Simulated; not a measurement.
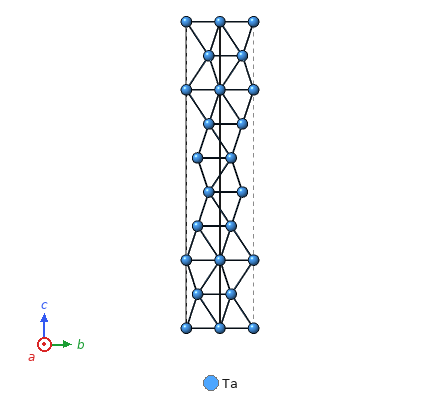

The structure, seen along [100]; the drawing may span several cells.

Given this structure, the end point of a relaxation with DFT PBE, scalar-relativistic, plane waves, PAW; the starting structure was generated, so it need not be a known form of this composition, written in its standard cell:

```xyz
9
Lattice="2.9123 0.0000 0.0000 -1.4561 2.5221 0.0000 0.0000 0.0000 22.9966" Properties=species:S:1:pos:R:3 pbc="T T T"
Ta    0.0000    0.0000    0.0000
Ta    0.0000    1.6814   20.4416
Ta    0.0000    0.0000   17.8861
Ta    1.4561    0.8407    7.6655
Ta    0.0000    0.0000    5.1105
Ta    1.4561    0.8407    2.5550
Ta    0.0000    1.6814   15.3311
Ta    1.4561    0.8407   12.7761
Ta    0.0000    1.6814   10.2205
```

What does the kinematic electron diffraction pattern along [100] look like at 200 kV (B = 0.8 Å²)?

The spots form an oblique net whose two shortest vectors correspond to d = 7.67 Å and 2.51 Å, 83.7° apart. They are 0 0 3 (itself too weak to see) and 0 -1 1. The pattern has symmetry 2. The lattice centring (R) removes all reflections that break −h + k + l = 3n; reflections such as 0 0 3, 0 0 6, 0 0 12 are allowed by the space group alone, but for these atoms absent or too weak to see.

Strongest reflections with d > 0.83 Å, one of each family (|F|² from tabulated Gaussian fits of the electron scattering factors, times a small damping for the curvature of the Ewald sphere):

| hkl | d (Å) | I (strongest = 100) |
| --- | --- | --- |
| 0 0 9 | 2.555 | 100 |
| 0 1 -4 | 2.310 | 60 |
| 0 1 5 | 2.211 | 56 |
| 0 0 18 | 1.278 | 25 |
| 0 1 -13 | 1.448 | 24 |
| 0 1 14 | 1.376 | 21 |

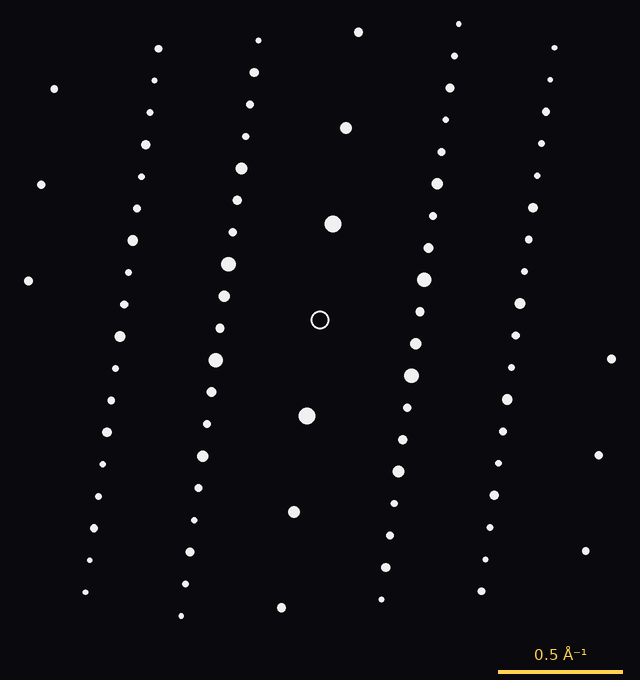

Calculated pattern, seen from the source side with [100] pointing towards the source.

Run time: the PBE cell relaxation behind this (3 atoms in its input) took 2 min (wall time) on one thread (processor not recorded). The program was a development build.
